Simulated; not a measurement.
System: TaN, space group F-43m, 4 atoms in the cell, zincblende type.

```cif
data_structure
_symmetry_space_group_name_H-M 'P 1'
_symmetry_Int_Tables_number 1
_cell_length_a 3.5230
_cell_length_b 6.1020
_cell_length_c 7.0460
_cell_angle_alpha 30.000
_cell_angle_beta 60.000
_cell_angle_gamma 54.736
_cell_volume 61.84
loop_
_atom_site_label
_atom_site_type_symbol
_atom_site_fract_x
_atom_site_fract_y
_atom_site_fract_z
_atom_site_occupancy
Ta1 Ta 0.00000 0.00000 0.00000 1
N1 N 0.25000 0.25000 0.00000 1
Ta2 Ta 0.00000 0.00000 0.50000 1
N2 N 0.25000 0.25000 0.50000 1
```

Method: DFT LDA+U, scalar-relativistic, plane waves, PAW, Ueff = 8 eV on Ta atom 1 d; Ueff = 8 eV on Ta atom 3 d, spin-polarised, 7×7×7 k mesh, 420 eV cutoff.

How will the Ta d shell be filled?

Counting eigenvalues over 0.6 as filled, Ta has 2 filled d states (d²), 2 up and 0 down; the eigenvalues sum to 3.5. The small eigenvalues come from mixing with neighbours' orbitals.

Start of the run: total moment locked. Such runs often end in metastable states, so this need not be the lowest one. Moments were held by a constraint, so this isn't a free state. Spin-orbit coupling is left out, which matters for Ta.

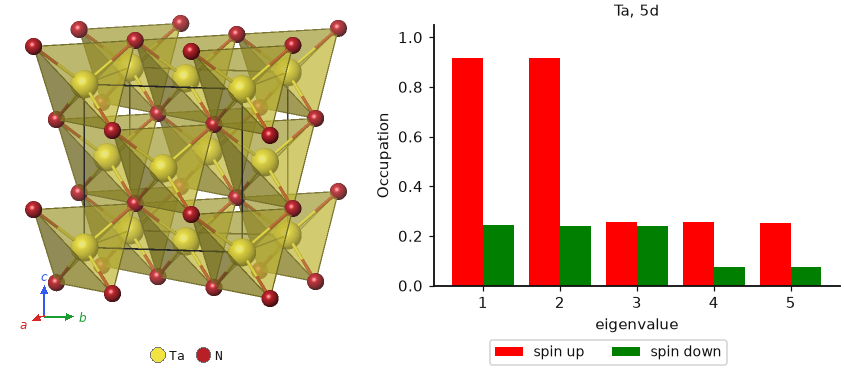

Eigenvalues of the local occupation matrix of the d shell (Löwdin-orthogonalised atomic projectors). The structure is drawn too.

Run time: the run behind this (4 atoms in its input) took 17 s of wall time on 2 threads of Intel Xeon Platinum 8259CL (Skylake/Cascade Lake), with a peak memory of 0.51 GiB. Launch command: `dft run input.yaml --threads 2 --pin off --max-ram 3072MiB --backend cpu --events-out ev --progress --plain --runs-dir out`. The host was shared, and the program was a development build.
